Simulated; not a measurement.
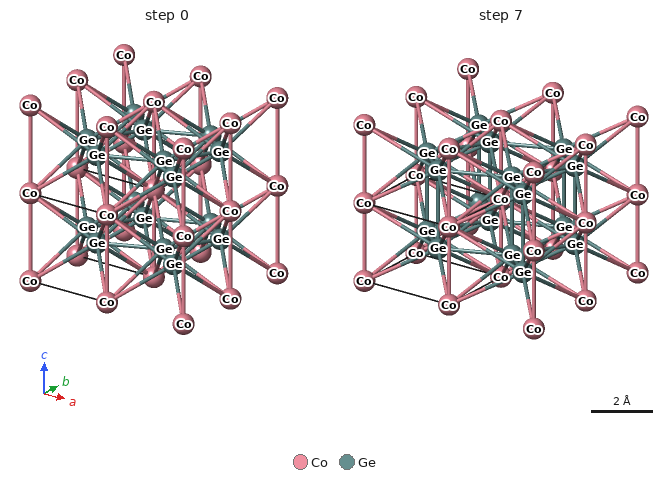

The structure of crystalline CoGe₂ (a generated structure, set up in P6/mmm) (coarse preliminary run) before (left) and after (right) a relaxation, at one scale.

The picture is a ball-and-stick view of the cell of the calculation, repeated 2 × 2 × 2 with one cell outlined, seen slightly off an axis.

Computed with an electronic-structure code, DFT PBE, scalar-relativistic, plane waves, PAW. Set-up: plane-wave cutoff 420 eV; k-point mesh 6 × 6 × 6; occupations gaussian; smearing width 0.1 eV; collinear spin; cell and atoms relaxed; force threshold 0.04 eV/Å; at most 70 steps.

Q: What changed between the two?

A: No atom moves by more than 0.005 Å relative to the cell. The volume changes by +8.9 %, with a = b 4.095 → 4.531 Å (+10.7 %), c 2.953 → 2.627 Å (−11.1 %). Among the contacts that change: Co–Co 2.953 → 2.627 Å, Ge–Ge 2.953 → 2.627 Å, Ge–Ge 2.364 → 2.616 Å, Co–Ge 2.787 → 2.927 Å. The space group stays P6/mmm (No. 191). After 5 accepted moves (7 points after the start) the energy has fallen by 0.708 eV per cell of the calculation. All forces vanish by symmetry, so only the cell relaxes. The pressure goes from 12.70 to 0.19 GPa. At 2 points the geometry stayed and the basis and grid were re-selected for the new cell (energy shift of 20.8 meV per cell of the calculation at most each time).

Run time: the PBE cell relaxation behind this (3 atoms in its input) took 40 s (wall time) on one thread of Intel Xeon at 2.7 GHz, with a peak memory of 0.41 GiB. The command was `dft run input.yaml --threads 1 --pin off --max-ram 2560MiB --backend cpu --events-out ev --progress --plain --runs-dir out`. The host was shared, and the program was a development build.
